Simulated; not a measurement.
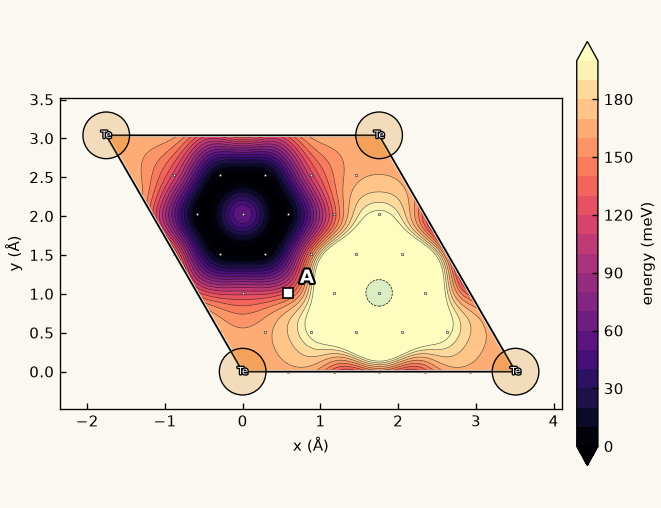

S on a two-dimensional sheet of Te₂W of the 1H type (3 atoms of substrate and one adsorbate in a 1 × 1 cell). S is moved over the surface cell; relaxed at each place: the height of the adsorbate's atoms; substrate rigid; the origin of the map has the adsorbate above Te2. Places are given modulo a cell vector. The map is drawn in real space over the plane of the surface. The scan uses a 6 × 6 grid; 10 points were computed and 26 follow by symmetry. All energies are given in meV relative to the lowest grid point. With one adsorbate in each 1 × 1 cell, its nearest image is 3.5 Å away, so neighbouring adsorbates interact. These are results of DFT PBE+D3(BJ), scalar-relativistic, plane waves, PAW, not measurements. Settings: cutoff 420 eV, k-mesh 9×9×1, gaussian smearing 0.05 eV, spin-polarised.

In the figure: filled contours, dots at the grid points, labelled circles for the atoms of the top layer and small ones for the second layer, the outline of one cell of the plane, one colour for all values above the top of the scale, the point A. Between grid points the surface is interpolated.

Q: Which way does the force act at A, and how strong is it?

A: A, at (2/6, 2/6) of the cell vectors, is not a stationary point. The computed force is 0.23 eV/Å in the plane, pointing up and left in the picture (components −0.11 and 0.20 eV/Å).

PAW datasets: the set soft_1.

The run behind this (4 atoms in its input) took 21 min (wall time) on one thread of AMD EPYC 7R43 (Zen 3). The command was `dft run input.yaml --threads 1 --pin off --max-ram 3072MiB --backend cpu --events-out ev --progress --plain --runs-dir out`. The host was shared, so the time is rough. The program was a development build.
